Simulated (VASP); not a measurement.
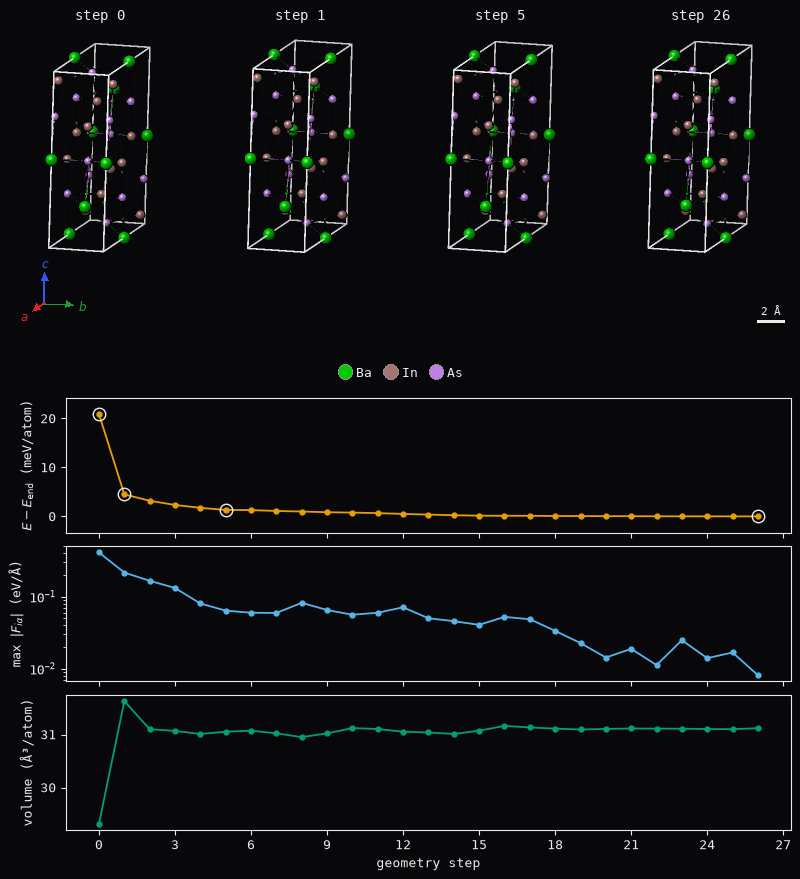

Frames of a relaxation of crystalline BaIn2As2 (a generated structure, set up in P2/m), marked on the history of the run. A ball-and-stick model of the cell of the calculation, seen slightly off an axis.

The run lets cell and atoms move.

Method: Kohn-Sham DFT of a periodic cell, PBE, VASP PAW PBE potentials, minimal (VASP).

Input file:
```
SYSTEM = BaIn2As2
ALGO = Normal
EDIFF = 1E-6
EDIFFG = -0.01
ENCUT = 300
GGA = PE
IBRION = 2
ISIF = 3
ISMEAR = 0
LASPH = .True.
LCHARG = .False.
LREAL = .False.
LWAVE = .False.
NELM = 80
NSW = 90
PREC = Accurate
SIGMA = 0.03
```

Command:
```bash
cat potpaw_PBE.64/Ba_sv/POTCAR potpaw_PBE.64/In/POTCAR potpaw_PBE.64/As/POTCAR > POTCAR
mpirun -np 8 vasp_std > vasp.out
```

> Describe the path.

The energy falls by 20.9 meV per atom in 26 geometry steps. The largest force component goes from 0.41 to 0.0081 eV/Å. The pressure goes from 2.91 to −0.01 GPa. The largest moves relative to the cell, 0.15 Å, are those of Ba atoms. By element the largest moves are Ba 0.15 Å, As 0.13 Å, In 0.10 Å. The drawn cell changes as follows: a 10.275 → 10.394 Å (+1.2 %), b 4.301 → 4.460 Å (+3.7 %), c 13.332 → 13.486 Å (+1.2 %); the volume changes by +6.2 %. Near-neighbour distances that change, for instance: As–In 2.707 → 2.793 Å, As–In 2.731 → 2.814 Å, As–In 2.725 → 2.797 Å, As–Ba 3.271 → 3.341 Å. Bond angles that change, for instance: As–Ba–As 157.1° → 161.8°, Ba–As–In 177.3° → 172.7°, Ba–As–In 174.2° → 177.5°. The space group stays P2/m (No. 10). From step 0 to 1: As atoms move most (0.02 Å), volume +7.9 %, energy −16.4 meV per atom. From step 1 to 5: As atoms move most (0.03 Å), volume −1.8 %, energy −3.2 meV per atom. From step 5 to 26: Ba atoms move most (0.13 Å), volume +0.2 %, energy −1.3 meV per atom.

The PBE cell relaxation behind this (20 atoms in its input) took 7 min of wall time on 8 MPI ranks of Intel Xeon Platinum 8259CL (Skylake/Cascade Lake). The host was shared with other jobs.
